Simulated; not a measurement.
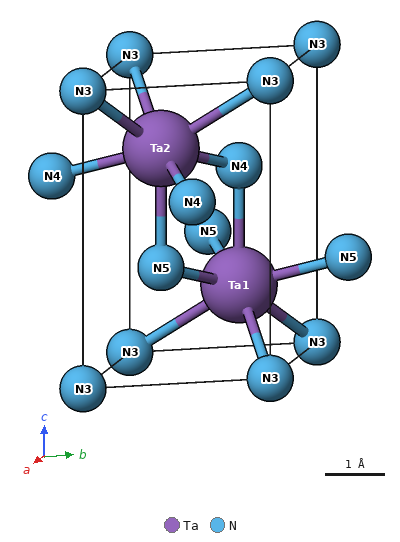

Figure 1. The structure as given in the input (ball-and-stick view of the cell of the calculation, seen slightly off an axis; bonded neighbours outside the cell are drawn too; atoms are numbered from 1 in the order of the input). Near neighbours in the crystal (not all of them lie inside the picture): Ta has 7 N at 2.00 to 2.30 Å; N has 6 Ta at 2.30 Å; N has 4 Ta at 2.00 to 2.07 Å.

# What a change does: single-point calculation on Ta₂N₃

System: Ta₂N₃ (P-3m1, 5 atoms in the cell).
Method of the first run: DFT r2SCAN, scalar-relativistic, plane waves, PAW, no spin polarisation.

The structure was built on a prototype by a generator; it need not be a known phase. Text and figures count atoms from 1; the logs count them from 0 in places.

## Input file, the first run
```yaml
crystal:
  lattice:
    - [3.3240912575, 0.0, 0.0]
    - [-1.6620456288, 2.8787474735, 0.0]
    - [0.0, 0.0, 5.1717460428]
  atoms:
    - { symbol: Ta, position: [0.3333333333, 0.6666666667, 0.245] }
    - { symbol: Ta, position: [0.6666666667, 0.3333333333, 0.755] }
    - { symbol: "N", position: [0.0, 0.0, 0.0] }
    - { symbol: "N", position: [0.3333333333, 0.6666666667, 0.645] }
    - { symbol: "N", position: [0.6666666667, 0.3333333333, 0.355] }
basis:
  ecutwfc: 500
kpoints:
  mp_grid: { grid: [6, 6, 4] }
hamiltonian:
  xc: r2scan
scf:
  occupations: { method: gaussian, width: 0.1 }
  lower_state_search: "off"
output:
  forces: true
  stress: true
  eigenvalues: true
```

Launched with:
```bash
dft run input.yaml --threads 1 --pin off --max-ram 2560MiB --backend cpu --events-out ev --progress --plain --runs-dir out
```

Hardware: 1 thread of Intel Xeon (Granite Rapids), 192 GiB of memory available, shared host.

## Output, shortened to warnings, some set-up lines, iterations and results (the first run)
```
Basis set: ecut = 500 eV, 1243 PW (Γ), exchange–correlation on 100×100×160 points (64 copies of the dense FFT grid, shifted against one another)
Symmetry: 12 space group operations
k-points: 24 of 144
Initial density: superposition of atomic densities (neutral atoms: chi_scale 0, normalization atom), corrected by the library's trained network
[...]
SCF iter   1: F=-21047.575288 eV  HF=-21047.457959 eV  |F-HF|=1.17e-1  |Δ(HF+E_count)|=         —  Δρ=1.46e-2  dr2=9.35e-2  dr2_τ=5.02e-1  ethr=1.77e-3  ⟨swp⟩=6.0  Hψ=2897  …
SCF iter   2: F=-21047.607555 eV  HF=-21047.621949 eV  |F-HF|=1.44e-2  |Δ(HF+E_count)|=   1.64e-1  Δρ=9.48e-3  dr2=4.06e-2  dr2_τ=1.79e-3  ethr=2.28e-4  ⟨swp⟩=2.0  Hψ=1324  …
SCF iter   3: F=-21047.613914 eV  HF=-21047.620803 eV  |F-HF|=6.89e-3  |Δ(HF+E_count)|=   1.15e-3  Δρ=4.71e-3  dr2=1.02e-2  dr2_τ=3.05e-3  ethr=9.90e-5  ⟨swp⟩=2.0  Hψ=1032  …
SCF iter   4: F=-21047.619229 eV  HF=-21047.619459 eV  |F-HF|=2.30e-4  |Δ(HF+E_count)|=   1.34e-3  Δρ=1.33e-3  dr2=8.57e-4  dr2_τ=5.97e-5  ethr=2.49e-5  ⟨swp⟩=2.2  Hψ=969  …
SCF iter   5: F=-21047.619559 eV  HF=-21047.619570 eV  |F-HF|=1.09e-5  |Δ(HF+E_count)|=   1.10e-4  Δρ=3.57e-4  dr2=7.96e-5  dr2_τ=3.76e-6  ethr=2.09e-6  ⟨swp⟩=2.2  Hψ=984  …
SCF iter   6: F=-21047.619583 eV  HF=-21047.619585 eV  |F-HF|=2.13e-6  |Δ(HF+E_count)|=   1.53e-5  Δρ=1.15e-4  dr2=6.31e-6  dr2_τ=8.03e-7  ethr=1.94e-7  ⟨swp⟩=2.0  Hψ=960  …
SCF iter   7: F=-21047.619585 eV  HF=-21047.619586 eV  |F-HF|=6.62e-7  |Δ(HF+E_count)|=   7.16e-7  Δρ=3.73e-5  dr2=9.95e-7  dr2_τ=7.48e-8  ethr=1.54e-8  ⟨swp⟩=2.0  Hψ=954  …
SCF iter   8: F=-21047.619585 eV  HF=-21047.619585 eV  |F-HF|=4.34e-8  |Δ(HF+E_count)|=   7.43e-8  Δρ=7.24e-6  dr2=7.41e-8  dr2_τ=1.16e-9  ethr=2.44e-10  ⟨swp⟩=8.0  Hψ=2937  …
SCF 1 converged in 8 iterations: F = -21047.619585 eV  dr2 = 7.41e-8
SCF converged after 8 iterations
Free energy (F): -21047.619585 eV
Harris-Foulkes:  -21047.619585 eV  (|F-HF|=4.34e-8)
Internal energy: -21047.607086 eV  (E = F + TS)
E sigma→0 (E₀):  -21047.613336 eV
Entropy (-TS):   -0.012499 eV (-2.500 meV/atom)
Fermi energy:    19.879044 eV
--- Per-component energies (eV) ---
  E_band       = -134.484734
  E_kinetic    = 1144.232205
  E_local      = -1458.465100  (includes V_loc(G=0)·N_el)
  E_nonlocal   = 167.469788
  E_hartree    = 491.199325
  E_xc         = -593.501147
  E_vxc        = -704.456446  (∫ρ·V_xc dr)
  E_paw        = -17234.571072  (= ΣΔE_a)
  E_vpaw       = -302.153769  (= ΣTr[D̂ρ^β])
  E_aug_tail   = 0.000210  (compensation charges beyond the density's cutoff)
  E_vtau       = 36.487499  (kinetic-family band-sum trace: ∫τ·v_τ [+ j·A + Jᵃ·Aᵃ] dr)
  E_ewald      = -3562.370040
  E_core_change = -1.601254  (= ΣΔE_core)
  E_smearing   = -0.012499  (= −TS)
  E_closure    = 0.000000  (closes the sum)
  Σ components = -21047.619585   (vs F -21047.619585, Δ=0.00e0)
--- Forces (eV/Å), atoms counted from 1 ---
  atom   1  Ta    -0.00000000    -0.00000000     0.15844702
  atom   2  Ta     0.00000000     0.00000000    -0.15844702
  atom   3  N      0.00000000     0.00000000     0.00000000
  atom   4  N      0.00000000    -0.00000000     0.55770822
  atom   5  N     -0.00000000     0.00000000    -0.55770822
  max |Σ_I F_I| component: 3.70e-17 eV/Å
--- Stress (GPa, compression-positive) ---
       26.548243      -0.000000       0.000000
        0.000000      26.548243      -0.000000
        0.000000      -0.000000      26.020800
  P = ⅓ Tr σ = 26.3724 GPa (263.724 kbar)
```

The input of the second run differs as follows (lines with − go, lines with + come):
```diff
-    - { symbol: Ta, position: [0.3333333333, 0.6666666667, 0.245] }
-    - { symbol: Ta, position: [0.6666666667, 0.3333333333, 0.755] }
+    - { symbol: Ta, position: [0.3333333333, 0.6666666667, 0.245], spin: 1.0 }
+    - { symbol: Ta, position: [0.6666666667, 0.3333333333, 0.755], spin: 1.0 }
+  populations: true
+magnetization:
+  spin_polarized: true
```

How does the second run compare with the first run?

The energy is the same within 0.01 meV per atom. With spin allowed, the absolute moment of the cell comes to 0.00 μB. The SCF takes 21 iterations against 8. On the same kind of shared host the second run took about 4 times as long. The two runs start from different initial densities, which also moves the count.

## Output, shortened to warnings, some set-up lines, iterations and results (the second run)
```
WARN: the starting moments were not kept: the SCF closed with an absolute magnetisation of 3.7e-5 μB, where they sum to 2 μB in size (2 sites). That is at most 0.1 of that sum. Measured as dr2_m measures the in/out step, that magnetisation stands 1.4e-10 eV from none, at or under the dr2_threshold of 1.0e-7 eV: it is no larger than a step whose dr2_m would equal this threshold. The system may …
Basis set: ecut = 500 eV, 1243 PW (Γ), exchange–correlation on 100×100×160 points (64 copies of the dense FFT grid, shifted against one another)
Symmetry: 12 space group operations
k-points: 24 of 144
Initial density: superposition of atomic densities (chi_scale 0.1, normalization cell, long waves kept (reshape's long-wave potential 0.02 eV rms))
[...]
SCF iter   1: F=-21043.544214 eV  HF=-21048.423989 eV  |F-HF|=4.88e0  |Δ(HF+E_count)|=         —  Δρ=7.05e-2 (↑7.05e-2 ↓6.70e-2)  dr2=7.99e0  dr2_τ=3.99e-1  dr2_m=4.87e-1  …
SCF iter   2: F=-21046.439656 eV  HF=-21047.605157 eV  |F-HF|=1.17e0  |Δ(HF+E_count)|=   8.19e-1  Δρ=4.28e-2 (↑4.28e-2 ↓4.28e-2)  dr2=2.69e0  dr2_τ=3.73e-2  dr2_m=2.43e-1  …
SCF iter   3: F=-21047.567341 eV  HF=-21047.412085 eV  |F-HF|=1.55e-1  |Δ(HF+E_count)|=   1.93e-1  Δρ=2.65e-2 (↑2.01e-2 ↓2.65e-2)  dr2=3.02e-1  dr2_τ=3.41e-2  dr2_m=1.25e-1  …
SCF iter   4: F=-21047.571539 eV  HF=-21047.562861 eV  |F-HF|=8.68e-3  |Δ(HF+E_count)|=   1.51e-1  Δρ=1.37e-2 (↑1.36e-2 ↓1.37e-2)  dr2=8.88e-2  dr2_τ=2.56e-3  dr2_m=6.88e-2  …
SCF iter   5: F=-21047.592256 eV  HF=-21047.579543 eV  |F-HF|=1.27e-2  |Δ(HF+E_count)|=   1.67e-2  Δρ=1.03e-2 (↑9.67e-3 ↓1.03e-2)  dr2=2.59e-2  dr2_τ=1.85e-3  dr2_m=3.84e-2  …
[... 12 lines ...]
SCF iter  18: F=-21047.619585 eV  HF=-21047.619585 eV  |F-HF|=2.66e-8  |Δ(HF+E_count)|=   2.53e-8  Δρ=2.84e-6 (↑2.84e-6 ↓2.55e-6)  dr2=8.24e-9  dr2_τ=1.81e-10  dr2_m=2.71e-10 …
SCF iter  19: F=-21047.619585 eV  HF=-21047.619585 eV  |F-HF|=3.99e-8  |Δ(HF+E_count)|=   1.30e-8  Δρ=1.87e-6 (↑1.87e-6 ↓1.48e-6)  dr2=2.02e-9  dr2_τ=8.94e-11  dr2_m=3.96e-10 …
SCF iter  20: F=-21047.619585 eV  HF=-21047.619585 eV  |F-HF|=4.73e-9  |Δ(HF+E_count)|=   3.76e-8  Δρ=8.98e-7 (↑8.98e-7 ↓6.69e-7)  dr2=4.65e-10  dr2_τ=1.08e-11  …
SCF iter  21: F=-21047.619585 eV  HF=-21047.619585 eV  |F-HF|=5.82e-10  |Δ(HF+E_count)|=   4.46e-9  Δρ=3.65e-7 (↑3.25e-7 ↓3.65e-7)  dr2=7.53e-11  dr2_τ=3.88e-12  …
SCF 1 converged in 21 iterations: F = -21047.619585 eV  dr2 = 7.53e-11
this state was not tested for a lower state beside it, because the mixer in use, unlike msr1, does not test its closes by its own steps (another_mixer; see scf.mixing.algorithm and scf.lower_state_search)
SCF converged after 21 iterations
Magnetization: 0.0000 μB (20.5000 up, 20.5000 down)
Absolute magnetization: 0.0000 μB (∫|ρ↑−ρ↓|, with the PAW one-centre terms)
Spin contamination: 0.0000 ħ² per cell (⟨S²⟩ above its minimum at these occupations)
Per-site moments (μB) at R_I (Å): [(6.325973626626045e-6, 0.8257042917303845), (6.325973626621812e-6, 0.8257042917303845), (-1.4196258538451714e-6, 0.9486316527540433), (1.8021600486107345e-6, 0.8257042917303845), (1.8021600486482523e-6, 0.8257042917303845)]
Free energy (F): -21047.619585 eV
Harris-Foulkes:  -21047.619585 eV  (|F-HF|=5.82e-10)
Internal energy: -21047.607084 eV  (E = F + TS)
E sigma→0 (E₀):  -21047.613335 eV
Entropy (-TS):   -0.012501 eV (-2.500 meV/atom)
Fermi energy:    19.879001 eV
--- Per-component energies (eV) ---
  E_band       = -134.486612
  E_kinetic    = 1144.232784
  E_local      = -1458.466013  (includes V_loc(G=0)·N_el)
  E_nonlocal   = 167.469919
  E_hartree    = 491.199769
  E_xc         = -593.501265
  E_vxc        = -704.456630  (∫ρ·V_xc dr)
  E_paw        = -17234.571194  (= ΣΔE_a)
  E_vpaw       = -302.153974  (= ΣTr[D̂ρ^β])
  E_aug_tail   = 0.000210  (compensation charges beyond the density's cutoff)
  E_vtau       = 36.487528  (kinetic-family band-sum trace: ∫τ·v_τ [+ j·A + Jᵃ·Aᵃ] dr)
  E_ewald      = -3562.370040
  E_core_change = -1.601254  (= ΣΔE_core)
  E_smearing   = -0.012501  (= −TS)
  E_closure    = 0.000000  (closes the sum)
  Σ components = -21047.619585   (vs F -21047.619585, Δ=0.00e0)
--- Forces (eV/Å), atoms counted from 1 ---
  atom   1  Ta    -0.00000000    -0.00000000     0.15810701
  atom   2  Ta     0.00000000     0.00000000    -0.15810701
  atom   3  N      0.00000000    -0.00000000     0.00000000
  atom   4  N     -0.00000000    -0.00000000     0.55778639
  atom   5  N      0.00000000     0.00000000    -0.55778639
  max |Σ_I F_I| component: 2.31e-17 eV/Å
--- Stress (GPa, compression-positive) ---
       26.548088       0.000000       0.000000
        0.000000      26.548088      -0.000000
        0.000000      -0.000000      26.020667
  P = ⅓ Tr σ = 26.3723 GPa (263.723 kbar)
--- Löwdin populations: 5 sites ---
  site symbol       q [e]    m [muB]
     0     Ta     11.7595     0.0000
     1     Ta     11.7595     0.0000
     2      N      5.8885    -0.0000
     3      N      5.7138     0.0000
     4      N      5.7138     0.0000
  spilling = 0.004022 (of n_electrons = 41.000000)
```

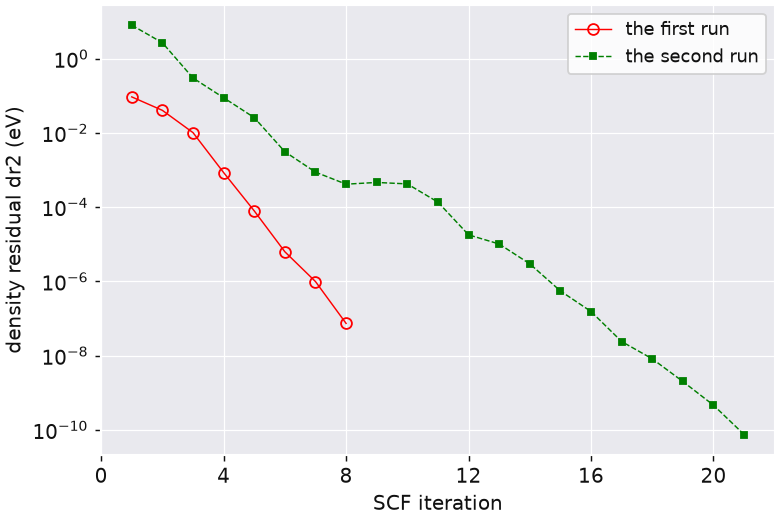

Figure 2. Convergence of the two runs: density residual dr2 against the SCF iteration. The first run takes 8 iterations in all, and the second run takes 21.

## The two runs side by side

| quantity | the first run | the second run |
| --- | --- | --- |
| outcome | converged | converged |
| free energy per atom (eV) | −4209.5239 | −4209.5239 |
| energy per atom, smearing taken to zero (eV) | −4209.5227 | −4209.5227 |
| gap on the mesh (eV) | 0.00 | 0.00 |
| pressure (GPa) | 26.37 | 26.37 |
| largest force (eV/Å) | 0.558 | 0.558 |
| SCF iterations | 8 | 21 |
| irreducible k-points | 24 | 24 |
| plane waves at Γ | 1243 | 1243 |
| net moment of the cell (μB) | – | 0.00 |
| absolute moment of the cell (μB) | – | 0.00 |
| wall time (shared host) | 2.8 s | 11 s |

For both runs: Spin–orbit coupling is left out, which matters for Ta. The cell is under a pressure of 26 GPa at this level, so it is not at its volume of zero pressure. For the first run: The cell holds an odd number of electrons but the run has no spin polarisation. For the second run: The electronic state found may not be the lowest one. Warnings: starting moments were lost or changed; no lower state was ruled out.
